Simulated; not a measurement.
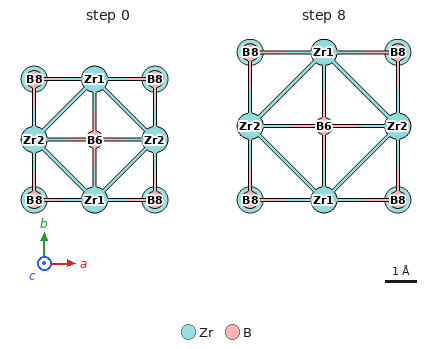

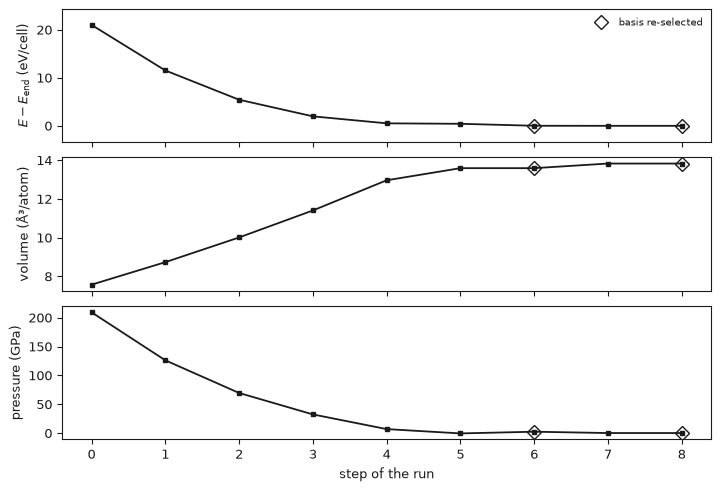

First and last geometry of a relaxation of solid Zr$_{3}$B$_{5}$ (a generated structure, set up in Pm-3m) (coarse preliminary run), with the history of the run. The picture is a ball-and-stick view of the cell of the calculation, seen along the c axis.

Computed with DFT PBE, scalar-relativistic, plane waves, PAW. Settings: plane-wave cutoff 420 eV; k-point mesh 4 × 4 × 4; occupations gaussian; smearing width 0.1 eV; no spin polarisation; cell and atoms relaxed; force threshold 0.04 eV/Å; at most 70 steps.

Q: Read the history and describe the run.

A: It converged. No atom moves by more than 0.005 Å relative to the cell. The volume changes by +82.6 %, with a = b = c 3.928 → 4.801 Å (+22.2 %). Some distances before and after: Zr–Zr 2.778 → 3.395 Å, B–Zr 1.964 → 2.401 Å, B–B 1.964 → 2.401 Å. The space group stays Pm-3m (No. 221). Over 6 accepted moves (8 points after the start) the energy falls by 21.021 eV per cell of the calculation. All forces vanish by symmetry, so only the cell relaxes. The pressure goes from 209.41 to 0.30 GPa. At 2 points the geometry stayed and the basis and grid were re-selected for the new cell (energy shift of 0.407 eV per cell of the calculation at most each time).

| step | E − E(0), meV/atom | pressure, GPa | volume, Å³/atom | note |
| --- | --- | --- | --- | --- |
| 0 | 0.00 | 209.41 | 7.576 |  |
| 1 | -1186.09 | 126.27 | 8.739 |  |
| 2 | -1947.89 | 69.69 | 10.015 |  |
| 3 | -2380.34 | 32.56 | 11.409 |  |
| 4 | -2562.39 | 7.12 | 12.969 |  |
| 5 | -2574.55 | -0.34 | 13.595 |  |
| 6 | -2625.47 | 2.60 | 13.595 | same geometry, new basis |
| 7 | -2627.45 | 0.30 | 13.833 |  |
| 8 | -2627.62 | 0.30 | 13.833 | same geometry, new basis |

Limits of the set-up: the k-point mesh may be coarse for a cell with partly filled bands.

Time and hardware: the PBE cell relaxation behind this (8 atoms in its input) took 19 s of wall time on one thread of Arm Neoverse V1, with a peak memory of 0.37 GiB. Launch command: `dft run input.yaml --threads 1 --pin off --max-ram 2048MiB --backend cpu --events-out ev --progress --plain --runs-dir out`. The host was shared, and the program was a development build.
